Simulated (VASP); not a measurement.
SrTiO₃ (5 atoms in the cell), run with VASP.

INCAR
```
ENCUT = 520.000000
SIGMA = 0.020000
EDIFF = 1.00e-07
GGA = PE
PREC = Accurate
IBRION = -1
ISIF = 2
ISMEAR = -1
NBANDS = 28
NELM = 120
NSW = 0
LASPH = .TRUE.
LCHARG = .FALSE.
LWAVE = .FALSE.
LREAL = .FALSE.
ISYM = 3
```

KPOINTS
```
KPOINTS created by Atomic Simulation Environment
0
Gamma
6 6 6
0 0 0
```

POSCAR
```
Sr Ti O
 1.0000000000000000
     4.0240570466000003    0.0000000000000000    0.0000000000000000
     0.0000000000000000    4.0240570466000003    0.0000000000000000
     0.0000000000000000    0.0000000000000000    3.8422348202999999
 Sr  Ti  O
   1   1   3
Cartesian
  0.0000000000000000  0.0000000000000000  0.0000000000000000
  2.0120285233000001  2.0120285233000001  1.9211174101500004
  2.0120285233000001  2.0120285233000001  0.0000000000000000
  2.0120285233000001  0.0000000000000000  1.9211174101500004
  0.0000000000000000  2.0120285233000001  1.9211174101500004
```

> What does the convergence history look like?

It ended with an error after 5 steps. The energy change goes from 400 at the first step to 0.07 at the last.

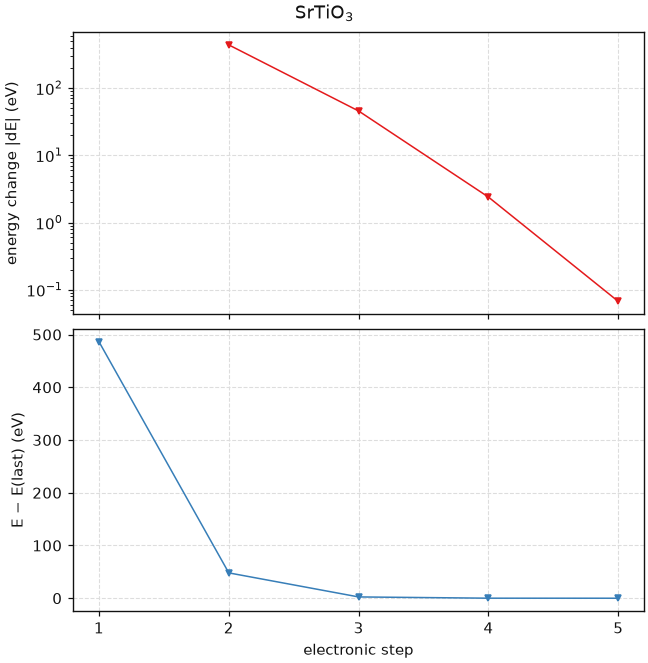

Electronic steps of a calculation: energy change |dE|, free energy less its last value.

Timing: the VASP run behind this (5 atoms in its input) lasted 20 s of wall time on one MPI rank of Intel Xeon Platinum 8488C. Command: `mpirun -np 1 vasp_std`. The host was shared with other jobs, which can slow a run.
